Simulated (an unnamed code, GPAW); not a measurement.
# Photoemission of Si(111) with OH on 25 % of the top atoms and H on the rest, oxygen in 3 back bonds

Wanted: the XPS lines and the band structure of Si(111) with OH on 25 % of the top atoms and H on the rest, oxygen in 3 back bonds.

Method: DFT, PBE, plane-wave PAW, default files, scalar-relativistic, in the first sound run; inputs show where later runs differ, in the unnamed code and GPAW 26.7.0.

**1. The starting structure**

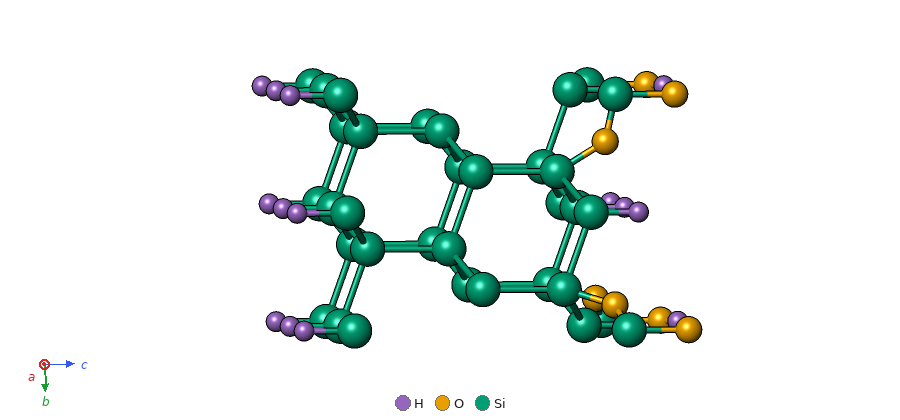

Start, viewed from the side, with the c axis across the page; hydrogen purple, oxygen orange, silicon teal. Some periodic images of atoms are drawn too.

The cell holds 36 atoms: 8 H, 4 O and 24 Si. Cell: a = 7.679 Å, b = 7.679 Å, c = 25.534 Å, α = 90.0°, β = 90.0°, γ = 60.0°. It derives from Si. How the cell was made: terminated face; group: OH; share of top atoms: 0.25; rest: H; oxygen in back bonds: 3; lower face: H. Regions: ad, 8 atoms (4 O and 4 H); L1, 4 atoms (4 Si); L2, 4 atoms (4 Si); L3, 4 atoms (4 Si); mid, 4 atoms (4 Si); rest, 12 atoms (8 Si and 4 H). Vacuum lies along c.

**2. Relaxation**

Levels and vacuum steps follow bond lengths, so the atoms are relaxed first. 12 atoms are held to stand for the bulk. A dipole correction cancels the field between unlike faces.

input.yaml reads:

```yaml
crystal:
  lattice:
    - [7.6791796437, 0.0, 0.0]
    - [3.8395898218, 6.6503646517, 0.0]
    - [0.0, 0.0, 25.5337769138]
  atoms:
    - { symbol: H, position: [0.114595574, 0.0, 0.725853327] }
    - { symbol: O, position: [0.0, 0.0, 0.710187802] }
    - { symbol: H, position: [0.5, 0.0, 0.661233039] }
    - { symbol: H, position: [0.0, 0.5, 0.661233039] }
    - { symbol: H, position: [0.5, 0.5, 0.661233039] }
    - { symbol: Si, position: [0.0, 0.0, 0.642826048] }
    - { symbol: O, position: [0.897870705, 0.20425859, 0.631395053] }
    - { symbol: O, position: [0.897870705, 0.897870705, 0.631395053] }
    - { symbol: O, position: [0.20425859, 0.897870705, 0.631395053] }
    - { symbol: Si, position: [0.5, 0.0, 0.607578619] }
    - { symbol: Si, position: [0.0, 0.5, 0.607578619] }
    - { symbol: Si, position: [0.5, 0.5, 0.607578619] }
    - { symbol: Si, position: [0.833333333, 0.333333333, 0.576883865] }
    - { symbol: Si, position: [0.333333333, 0.333333333, 0.576883865] }
    - { symbol: Si, position: [0.833333333, 0.833333333, 0.576883865] }
    - { symbol: Si, position: [0.333333333, 0.833333333, 0.576883865] }
    - { symbol: Si, position: [0.833333333, 0.333333333, 0.484799605] }
    - { symbol: Si, position: [0.333333333, 0.333333333, 0.484799605] }
    - { symbol: Si, position: [0.833333333, 0.833333333, 0.484799605] }
    - { symbol: Si, position: [0.333333333, 0.833333333, 0.484799605] }
    - { symbol: Si, position: [0.166666667, 0.166666667, 0.454104851] }
    - { symbol: Si, position: [0.666666667, 0.166666667, 0.454104851] }
    - { symbol: Si, position: [0.166666667, 0.666666667, 0.454104851] }
    - { symbol: Si, position: [0.666666667, 0.666666667, 0.454104851] }
    - { symbol: Si, position: [0.166666667, 0.166666667, 0.36202059] }
    - { symbol: Si, position: [0.666666667, 0.166666667, 0.36202059] }
    - { symbol: Si, position: [0.166666667, 0.666666667, 0.36202059] }
    - { symbol: Si, position: [0.666666667, 0.666666667, 0.36202059] }
    - { symbol: Si, position: [0.0, 0.0, 0.331325837] }
    - { symbol: Si, position: [0.5, 0.0, 0.331325837] }
    - { symbol: Si, position: [0.0, 0.5, 0.331325837] }
    - { symbol: Si, position: [0.5, 0.5, 0.331325837] }
    - { symbol: H, position: [0.0, 0.0, 0.274146673] }
    - { symbol: H, position: [0.5, 0.0, 0.274146673] }
    - { symbol: H, position: [0.0, 0.5, 0.274146673] }
    - { symbol: H, position: [0.5, 0.5, 0.274146673] }
kpoints:
  mp_grid: { grid: [3, 3, 1] }
scf:
  occupations: { method: fermi_dirac, width: 0.02 }
  n_extra_bands: 25
hamiltonian:
  xc: pbe
  pseudopotentials: { kind: paw }
output:
  forces: true
  write_potential: true
  volumetric_format: []
efield:
  axis: 3
  dipole_correction: true
relax:
  f_tol: 0.03
  max_steps: 70
  constraints: [{ sites: [24, 25, 26, 27, 28, 29, 30, 31, 32, 33, 34, 35] }]
```

Started as:

```sh
$ dft run input.yaml --threads 8 --pin off --max-ram 24576MiB --backend cpu --events-out ev --progress --plain --runs-dir out
```

Numbers of over 12 decimals in the logs are rounded to 6 here.

Log:

```text
scf.n_extra_bands = 25 over 64 filled bands (N_el = 128.0): the run solves 89 bands
Engine: dft, aarch64-unknown-linux-gnu
Pseudopotentials: kind: paw
Pseudopotential: H, paw, valence charge 1, recommended cutoff 420 eV (normal), H.paw
Pseudopotential: O, paw, valence charge 6, recommended cutoff 420 eV (normal), O.paw
Pseudopotential: Si, paw, valence charge 4, recommended cutoff 420 eV (normal), Si.paw
Functional definition: PBE
  parameter kappa = 0.804
  parameter beta = 0.066725
  exchange = pbe_x(kappa = kappa, mu = beta*pi^2/3)
  correlation = pbe_c(beta = beta)
Crystal: 36 atoms, lattice volume = 1303.993 Å³
Basis set: ecut = 420 eV, 25435 PW (Γ), exchange–correlation on 108×108×360 points (8 copies of the dense FFT grid, shifted against one another)
Bands: 89, of which v1, the nominal top of the filled ones, is band 64 counted from 1 (63 counted from 0)
Symmetry: 1 space group operations
Space group: P1 (ITA 1), of the structure as read, at distance tolerance 1.1e-4 Å
k-points: 5 of 9 (time reversal used)
Non-local potential: H, projectors of the file, l = 0: 2, l = 1: 1
Non-local potential: O, projectors of the file, l = 0: 2, l = 1: 2, l = 2: 1
Non-local potential: Si, projectors of the file, l = 0: 2, l = 1: 2, l = 2: 2
PAW form: soft (Blöchl's): semilocal exchange-correlation on the pseudo side does not see the compensation charge
PAW one-centre angular grid: H, 110 points (default); XC on 64 Gauss nodes
PAW one-centre angular grid: O, 110 points (default); XC on 64 Gauss nodes
PAW one-centre angular grid: Si, 110 points (default); XC on 64 Gauss nodes
Initial density: superposition of atomic densities (neutral atoms: chi_scale 0, normalization atom), corrected by the library's trained network
Initial wavefunctions: pseudopotential atomic-orbital guess
Functional: x = pbe(κ = 0.804, μ = 0.219515), c = pbe(β = 0.066725)
SCF iter   1: F=—  HF=-17650.751503 eV  |F-HF|=—  |Δ(HF+E_count)|=         —  Δρ=3.32e-3  dr2=5.66e-1  ethr=1.77e-3  p=-0.263 e·Å  D=-3.64e-2 V/Å  ΔV_dip=0.93 eV  dr2_dipole=7.10e-3  V_vac-E_F(+/−)=4.87/3.94 eV  ⟨swp⟩=8.2  Hψ=2458  notcnv=0  defer=44
efield: sawtooth ramp at fractional position 0.9500 (placed from the atoms, in the widest stretch of the axis that holds none; the zero of the levels goes with the place), width 0.1000; the density the first Hamiltonian is built on has a dipole p = -0.263 e·Å; the dipole correction subtracts the counter field D = -3.64e-2 V/Å, which shifts the + side's vacuum level by +0.93 eV against the − side's; the planar-averaged density in the ramp window peaks in size at 3.9e-6 e/Å³
preconditioner: auto → Resta (q_TF=auto, 1.853 Å⁻¹)  ε∞=2.9  [insulator: Δε(μ)=0.981 eV  Ē_g=8.150 eV  σ=0.020 eV  W_gap=1.00  n_scr=134 (ndim 8)  ℏωp=11.3 eV  f_vac=0.530  D(μ)=0.00/eV (n_scr^D=0)  ε∞_Penn≈2.9  vacuum switching on, ρ_ref=4.8e-3 e/Å³]
SCF iter   2: F=—  HF=-17650.651996 eV  |F-HF|=—  |Δ(HF+E_count)|=   9.95e-2  Δρ=1.68e-3  dr2=5.58e-2  ethr=4.42e-4  p=-0.336 e·Å  D=-4.66e-2 V/Å  ΔV_dip=1.19 eV  dr2_dipole=9.63e-4  V_vac-E_F(+/−)=5.34/4.15 eV  ⟨swp⟩=3.4  Hψ=808  notcnv=0  defer=91
SCF iter   3: F=—  HF=-17650.647794 eV  |F-HF|=—  |Δ(HF+E_count)|=   4.20e-3  Δρ=7.96e-4  dr2=1.41e-2  ethr=4.36e-5  p=-0.325 e·Å  D=-4.51e-2 V/Å  ΔV_dip=1.15 eV  dr2_dipole=2.50e-3  V_vac-E_F(+/−)=5.35/4.20 eV  ⟨swp⟩=3.0  Hψ=727  notcnv=0  defer=91
SCF iter   4: F=—  HF=-17650.648063 eV  |F-HF|=—  |Δ(HF+E_count)|=   2.70e-4  Δρ=4.29e-4  dr2=1.21e-2  ethr=1.10e-5  p=-0.376 e·Å  D=-5.22e-2 V/Å  ΔV_dip=1.33 eV  dr2_dipole=4.03e-3  V_vac-E_F(+/−)=5.47/4.14 eV  ⟨swp⟩=2.4  Hψ=689  notcnv=0  defer=91
SCF iter   5: F=—  HF=-17650.646784 eV  |F-HF|=—  |Δ(HF+E_count)|=   1.28e-3  Δρ=1.33e-4  dr2=3.54e-4  ethr=9.43e-6  p=-0.357 e·Å  D=-4.96e-2 V/Å  ΔV_dip=1.27 eV  dr2_dipole=2.59e-5  V_vac-E_F(+/−)=5.48/4.21 eV  ⟨swp⟩=1.0  Hψ=515  notcnv=0  defer=91
SCF iter   6: F=—  HF=-17650.646870 eV  |F-HF|=—  |Δ(HF+E_count)|=   8.58e-5  Δρ=6.92e-5  dr2=6.80e-5  ethr=2.77e-7  p=-0.361 e·Å  D=-5.01e-2 V/Å  ΔV_dip=1.28 eV  dr2_dipole=5.91e-10  V_vac-E_F(+/−)=5.49/4.21 eV  ⟨swp⟩=2.0  Hψ=659  notcnv=0  defer=91
SCF iter   7: F=-17650.646891 eV  HF=-17650.646892 eV  |F-HF|=2.02e-7  |Δ(HF+E_count)|=   2.19e-5  Δρ=2.20e-5  dr2=7.72e-6  ethr=1.76e-8  p=-0.362 e·Å  D=-5.02e-2 V/Å  ΔV_dip=1.28 eV  dr2_dipole=1.87e-7  V_vac-E_F(+/−)=5.49/4.21 eV  ⟨swp⟩=13.0  Hψ=4367  notcnv=0
SCF 1 converged in 7 iterations: F = -17650.646891 eV  dr2 = 7.72e-6
  greatest PAW one-centre occupation: 0.890 electrons in one spin orbital (limit 2), on the O atom at site 6 (counted from 0), in its partial waves of l = 0
relax step   1: F+E_penalty+E_count = -17650.64689142 eV  Δ(F+E_penalty+E_count) = +0.000e0 eV  max|allowed force component| = 1.507e1 eV/Å  Δτ_max = 0.0000 Å  (7 SCF iters, dr2 threshold 2.25e-5 eV, accepted)
Initial density: handed on by an earlier stage of this run
Initial wavefunctions: those handed on with the density
iter 1 solved again at ethr=8.58e-4 eV; its pass at ethr=3.10e-3 eV (dr2=1.10e0 eV) is discarded
SCF iter   1: F=—  HF=-17655.232958 eV  |F-HF|=—  |Δ(HF+E_count)|=         —  Δρ=1.02e-2  dr2=1.14e0  ethr=8.58e-4  p=-0.362 e·Å  D=-5.02e-2 V/Å  ΔV_dip=1.28 eV  dr2_dipole=9.06e-3  V_vac-E_F(+/−)=5.46/4.18 eV  ⟨swp⟩=1.8  Hψ=1989  notcnv=0  defer=17
efield: sawtooth ramp at fractional position 0.9500 (handed on by an earlier solve), width 0.1000; the density the first Hamiltonian is built on has a dipole p = -0.362 e·Å; the dipole correction subtracts the counter field D = -5.02e-2 V/Å, which shifts the + side's vacuum level by +1.28 eV against the − side's; the planar-averaged density in the ramp window peaks in size at 2.6e-6 e/Å³
preconditioner: auto → Resta (q_TF=auto, 1.853 Å⁻¹)  ε∞=3.0  [insulator: Δε(μ)=1.155 eV  Ē_g=8.032 eV  σ=0.020 eV  W_gap=1.00  n_scr=134 (ndim 8)  ℏωp=11.3 eV  f_vac=0.527  D(μ)=0.00/eV (n_scr^D=0)  ε∞_Penn≈3.0  vacuum switching on, ρ_ref=4.7e-3 e/Å³]
SCF iter   2: F=—  HF=-17654.906039 eV  |F-HF|=—  |Δ(HF+E_count)|=   3.27e-1  Δρ=4.23e-3  dr2=1.73e-1  ethr=8.58e-4  p=-0.299 e·Å  D=-4.14e-2 V/Å  ΔV_dip=1.06 eV  dr2_dipole=1.09e-2  V_vac-E_F(+/−)=5.30/4.24 eV  ⟨swp⟩=3.0  Hψ=714  notcnv=0  defer=17
SCF iter   3: F=—  HF=-17654.886837 eV  |F-HF|=—  |Δ(HF+E_count)|=   1.92e-2  Δρ=1.88e-3  dr2=1.21e-1  ethr=1.35e-4  p=-0.403 e·Å  D=-5.60e-2 V/Å  ΔV_dip=1.43 eV  dr2_dipole=4.39e-2  V_vac-E_F(+/−)=5.54/4.11 eV  ⟨swp⟩=3.0  Hψ=899  notcnv=0  defer=90
[...]
SCF iter   7: F=-17657.708909 eV  HF=-17657.708909 eV  |F-HF|=3.93e-8  |Δ(HF+E_count)|=   1.56e-7  Δρ=1.69e-6  dr2=3.97e-8  ethr=7.81e-11  p=0.047 e·Å  D=6.56e-3 V/Å  ΔV_dip=-0.17 eV  dr2_dipole=5.97e-11  V_vac-E_F(+/−)=4.02/4.19 eV  ⟨swp⟩=10.0  Hψ=3132  notcnv=0
SCF 16 converged in 7 iterations: F = -17657.708909 eV  dr2 = 3.97e-8
relax step  16: F+E_penalty+E_count = -17657.70890885 eV  Δ(F+E_penalty+E_count) = -2.415e-3 eV  max|allowed force component| = 1.902e-2 eV/Å  Δτ_max = 0.0377 Å  (7 SCF iters, accepted)
NSCF: frozen V_eff on 5 k-points
the band table was solved once a step of the walk had ended and its energy, with any forces and stress, was formed, with the checks that follow a solve (2938 applications of the Hamiltonian). They found nothing against the state; the energy, forces and stress were not computed again (output.eigenvalues in the input reference)
WARN: The output density's exchange-correlation potential varies sharply where the density is thin. Do not read a vacuum level from v_tot or v_xc, or from such a field of the output density. On a cell that repeats whose density bears no net charge and no dipole along the vacuum's axis use v_es (v_loc + v_h of the components); under efield.dipole_correction with no amplitude use v_es + v_field, which holds any externa [...]
SCF converged after 7 iterations
Free energy (F): -17657.708909 eV
Harris-Foulkes:  -17657.708909 eV  (|F-HF|=3.93e-8)
Internal energy: -17657.708909 eV  (E = F + TS)
E sigma→0 (E₀):  -17657.708909 eV
Fermi energy:    0.191878 eV
Dipole field:    D = 0.006568 V/Å  (p = 0.047331 e·Å, saw-weighted, corrected)
Work function:   Φ+ = 4.0237 eV   Φ− = 4.1914 eV
Levels:          The Fermi level and band energies are counted from a zero that moves with the ramp; work functions are not
--- Per-component energies (eV) ---
  E_band       = -814.498787
  E_kinetic    = 1801.081195
  E_local      = -43501.501022  (includes V_loc(G=0)·N_el)
  E_nonlocal   = 828.286228
  E_hartree    = 20932.008144
  E_xc         = -1694.108336
  E_vxc        = -1594.200262  (∫ρ·V_xc dr)
  E_paw        = -12947.529697  (= ΣΔE_a)
  E_vpaw       = -212.086095  (= ΣTr[D̂ρ^β])
  E_aug_tail   = 0.000276  (compensation charges beyond the density's cutoff)
  E_efield     = 0.000155  (sawtooth field / dipole correction)
  E_vefield    = -0.081141  (∫n·V_field dr)
  E_ewald      = 16924.054148
  E_smearing   = -0.000000  (= −TS)
  E_closure    = 0.000000  (closes the sum)
  Σ components = -17657.708909   (vs F -17657.708909, Δ=0.00e0)
--- Forces (eV/Å), atoms counted from 1 ---
  atom   1  H     -0.00463083     0.01229079    -0.01170206
  atom   2  O     -0.00933631    -0.00941862     0.00215662
  atom   3  H      0.00472961    -0.00312141     0.00800665
  atom   4  H     -0.00313799     0.00157645    -0.00369742
  atom   5  H      0.00056939    -0.00580264    -0.00669834
  atom   6  Si     0.01317940     0.00195663    -0.01352632
  atom   7  O      0.00413109     0.00187736     0.00709083
  atom   8  O     -0.00556409     0.01256923     0.01267380
  atom   9  O      0.00705820    -0.01902494    -0.00027894
  atom  10  Si    -0.01327663    -0.00495422    -0.00698645
  atom  11  Si     0.00267128     0.00702063    -0.00718785
  atom  12  Si    -0.00328788     0.00961864    -0.00137344
  atom  13  Si    -0.00329206    -0.00821789     0.01282818
  atom  14  Si     0.00101896     0.00423473     0.00274178
  atom  15  Si     0.01901964    -0.00636588     0.00899278
  atom  16  Si    -0.00926013     0.01207896     0.00683236
  atom  17  Si    -0.00319269     0.01448499    -0.00489857
  atom  18  Si     0.00201925     0.00191776     0.00246337
  atom  19  Si    -0.01088033    -0.01244087    -0.00919556
  atom  20  Si     0.00944075    -0.00747490    -0.00203465
  atom  21  Si     0.00220861    -0.00494654     0.00222006
  atom  22  Si    -0.00065560     0.00317284     0.00082218
  atom  23  Si    -0.00273165     0.00156387    -0.00115254
  atom  24  Si     0.00163207     0.00235947    -0.00063865
  atom  25  Si     0.03435630    -0.14724242    -0.17404879
  atom  26  Si     0.09496657     0.06459415    -0.16152607
  atom  27  Si    -0.15388791     0.04382634    -0.15491034
  atom  28  Si     0.02688602     0.03413993     0.17940593
  atom  29  Si     0.00091221     0.00273338     0.80926814
  atom  30  Si    -0.05461645     0.03592724     0.85297863
  atom  31  Si     0.06362472     0.03107257     0.86571513
  atom  32  Si    -0.01173334    -0.06862517     0.89323539
  atom  33  H      0.00022797    -0.00141037    -0.78025200
  atom  34  H      0.03820266    -0.01730192    -0.77772037
  atom  35  H     -0.03878256    -0.02688483    -0.77646847
  atom  36  H      0.00142459     0.04415466    -0.77323611
  max |Σ_I F_I| component: 1.01e-4 eV/Å
--- Band table (eV; the first three rows and the last of 5) ---
  k-point 0: bands = [... 60 lower, -0.8797, -0.8552, -0.4102, -0.4031, 0.7763, 0.9701, 0.9882, 1.0656, ... 21 higher]
  k-point 1: bands = [... 60 lower, -1.3713, -1.3112, -1.1078, -0.7679, 1.0131, 1.3689, 1.6142, 1.7757, ... 21 higher]
  k-point 2: bands = [... 60 lower, -1.3880, -1.3038, -1.1041, -0.7723, 1.0234, 1.3727, 1.6254, 1.7985, ... 21 higher]
  k-point 4: bands = [... 60 lower, -1.6842, -1.3530, -1.3192, -1.1740, 1.6959, 1.8404, 2.0252, 2.2304, ... 21 higher]
--- Relaxed structure (16 steps of the walk, 16 accepted, 0 SCFs on fresh bases) ---
  F+E_penalty+E_count = -17657.70890885 eV   max|allowed force component| = 1.902e-2 eV/Å
  atoms:
    - { symbol: H, position: [0.119435, -0.014245, 0.727370] }
    - { symbol: O, position: [0.000264856, 0.00510096, 0.709303] }
    - { symbol: H, position: [0.455731, 0.00137187, 0.665019] }
    - { symbol: H, position: [0.0044564, 0.528344, 0.665445] }
    - { symbol: H, position: [0.539178, 0.458895, 0.665106] }
    - { symbol: Si, position: [0.00507573, -0.00304901, 0.645579] }
    - { symbol: O, position: [1.037206, 0.167752, 0.616815] }
    - { symbol: O, position: [0.794466, 1.026394, 0.623326] }
    - { symbol: O, position: [0.179619, 0.787881, 0.620167] }
    - { symbol: Si, position: [0.447514, 0.00151332, 0.606057] }
    - { symbol: Si, position: [0.00587473, 0.544897, 0.606756] }
    - { symbol: Si, position: [0.551881, 0.441628, 0.606387] }
    - { symbol: Si, position: [0.867462, 0.354572, 0.577882] }
    - { symbol: Si, position: [0.334633, 0.330523, 0.575735] }
    - { symbol: Si, position: [0.779023, 0.864548, 0.580518] }
    - { symbol: Si, position: [0.360110, 0.771833, 0.578497] }
    - { symbol: Si, position: [0.846069, 0.330295, 0.485699] }
    - { symbol: Si, position: [0.333567, 0.332779, 0.484075] }
    - { symbol: Si, position: [0.824818, 0.847376, 0.487390] }
    - { symbol: Si, position: [0.329524, 0.823172, 0.486220] }
    - { symbol: Si, position: [0.175232, 0.157357, 0.453946] }
    - { symbol: Si, position: [0.667340, 0.174668, 0.453996] }
    - { symbol: Si, position: [0.157535, 0.666767, 0.454029] }
    - { symbol: Si, position: [0.666994, 0.668057, 0.455969] }
    - { symbol: Si, position: [0.166666667, 0.166666667, 0.362021] }
    - { symbol: Si, position: [0.666667, 0.166666667, 0.362021] }
    - { symbol: Si, position: [0.166667, 0.666666667, 0.362021] }
    - { symbol: Si, position: [0.666667, 0.666666667, 0.362021] }
    - { symbol: Si, position: [0.0, 0.0, 0.331326] }
    - { symbol: Si, position: [0.500000, 0.0, 0.331326] }
    - { symbol: Si, position: [-2.7755575615628914e-17, 0.5, 0.331326] }
    - { symbol: Si, position: [0.500000, 0.5, 0.331326] }
    - { symbol: H, position: [0.0, 0.0, 0.274147] }
    - { symbol: H, position: [0.500000, 0.0, 0.274147] }
    - { symbol: H, position: [-2.7755575615628914e-17, 0.5, 0.274147] }
    - { symbol: H, position: [0.500000, 0.5, 0.274147] }
```

The job ended after 2.6 min (8 threads of Arm Neoverse V1, shared host; peak memory 2.9 GiB).

Step by step:

```tsv
step	energy less that of the first step (eV)	largest force component (eV/Å)
1	0.0000	15.0711
2	-4.2230	9.3857
3	-5.6635	4.3544
4	-5.9575	0.7609
5	-5.9682	0.7201
6	-5.9859	0.3976
7	-5.9993	0.1276
8	-6.0645	0.8805
9	-6.1952	1.2669
10	-6.4220	1.3920
11	-6.6822	1.0687
12	-6.9135	0.8500
13	-7.0285	0.2946
14	-7.0467	0.2184
15	-7.0596	0.0708
16	-7.0620	0.0190
```

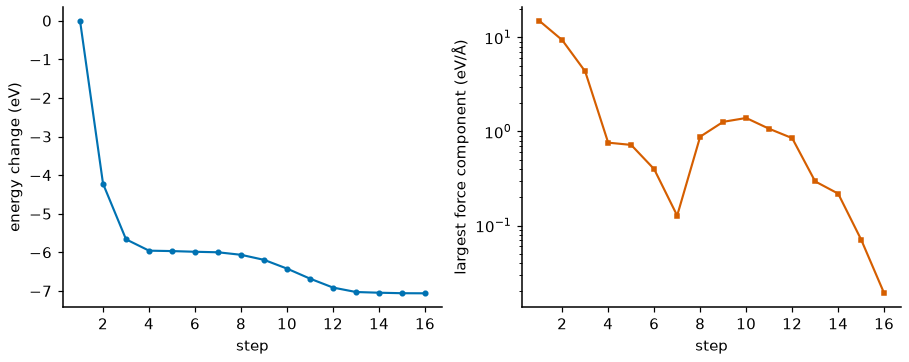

Energy and largest force along the relaxation.

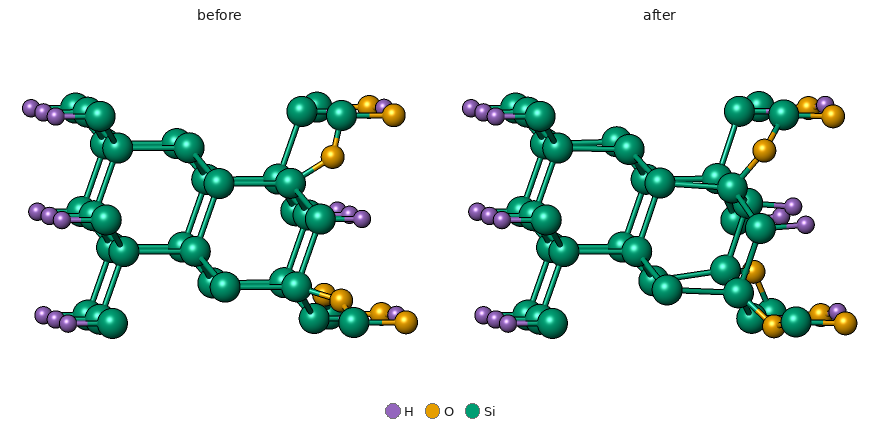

The structure before and after the relaxation, drawn at the same scale.

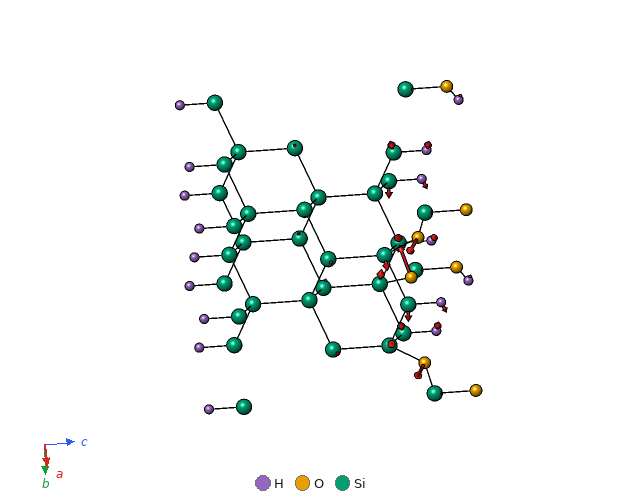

Displacements in the relaxation, exaggerated; the longest in the cell stands for 1.03 Å. Some periodic images of atoms are drawn too.

The atoms that moved most (Å):

```tsv
atom	dx	dy	dz	length
O7	0.930	-0.243	-0.372	1.031
O9	-0.612	-0.731	-0.287	0.996
O8	-0.301	0.855	-0.206	0.929
Si12	0.174	-0.388	-0.030	0.427
Si16	-0.031	-0.409	0.041	0.412
Si10	-0.397	0.010	-0.039	0.399
Si15	-0.297	0.208	0.093	0.374
Si13	0.344	0.141	0.025	0.372
```

This step gave:

| Property | Result |
| --- | --- |
| free energy | -17657.7089 eV |
| Fermi energy | 0.1919 eV |
| symmetry operations | 1 |
| gap on the k-mesh | 1.179 eV |
| ionisation potential, upper face | 4.619 eV |
| upper vacuum level less the lowest empty level (Kohn–Sham affinity) | 3.439 eV |
| ionisation potential, lower face | 4.787 eV |

The relaxation ends 196 meV an atom lower, with a largest force component of 0.019 eV/Å on the free atoms.

(Continued in part 2 of 4.)

[Logs are printed without paths, hosts, clocks, repeated set-up lines and the standing remarks that a program may print on its own settings, such as how far it seeks lower states.]

[Hosts, paths, dates, database ids (printed as entryN), source tags and the programs' standing remarks are cut or masked in the printed files.]

[Maps of the electrostatic potential energy from the unnamed code leave out the sawtooth potential of an applied field or a dipole correction, so their vacuum need not be flat; work functions include it.]
